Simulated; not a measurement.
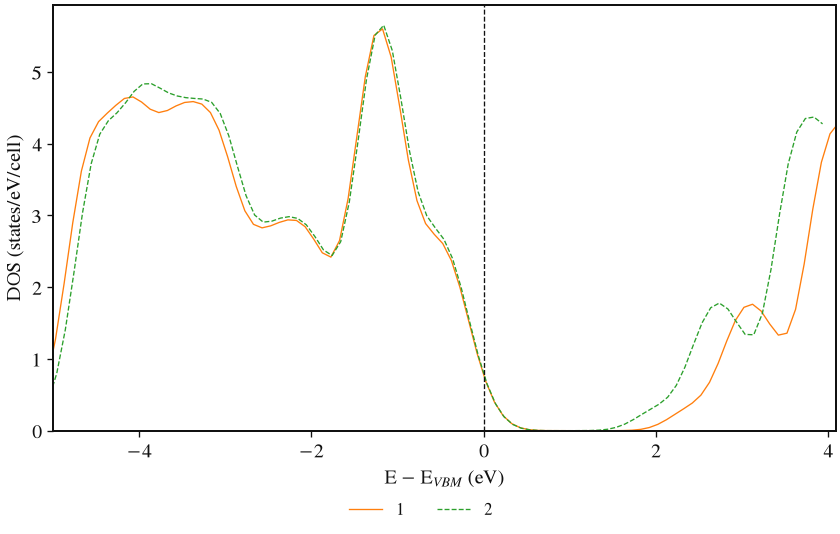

Total densities of states of CaTiO$_{3}$ (cubic perovskite type before straining), space group Cmmm (No. 65), 5 atoms in the primitive cell, relaxed with r2SCAN, then under −3 % shear xy strain (a = 3.85 Å, b = 3.85 Å, c = 3.85 Å, α = 90.00°, β = 90.00°, γ = 91.72°), by two methods on the same cell. The DOS curves are built from the levels of the k mesh with Gaussians 0.55 eV wide, which also blur the band edges; ripples of that width can come from the mesh. Each is counted from its own valence-band top.

Which curve is which? The methods: PBE, r2SCAN.

1 is r2SCAN; 2 is PBE. r2SCAN gives a gap of 2.25 eV and PBE gives a gap of 1.86 eV.

Settings. r2SCAN: built-in PAW set, no spin polarisation, no spin-orbit coupling, 6×6×6 k mesh, 500 eV cutoff, fixed occupations. PBE: built-in PAW set, no spin polarisation, no spin-orbit coupling, 6×6×6 k mesh, 420 eV cutoff, Fermi-Dirac smearing of 0.02 eV.

Gaps are the smallest over all k points computed. The cell is at 0 GPa in r2SCAN and 4 GPa in PBE. LDA, GGA and most meta-GGA functionals understate gaps. The cell was built by a generator and needn't be a form met in nature. r2SCAN: the PAW data sets were made with another functional.

Wall time of the runs with 5 atoms in the input: PBE single point, 2.7 s; r2SCAN single point, 7.3 s. They ran on 2 threads (processor not recorded). Each time covers all that its run computed. The program was a development build.
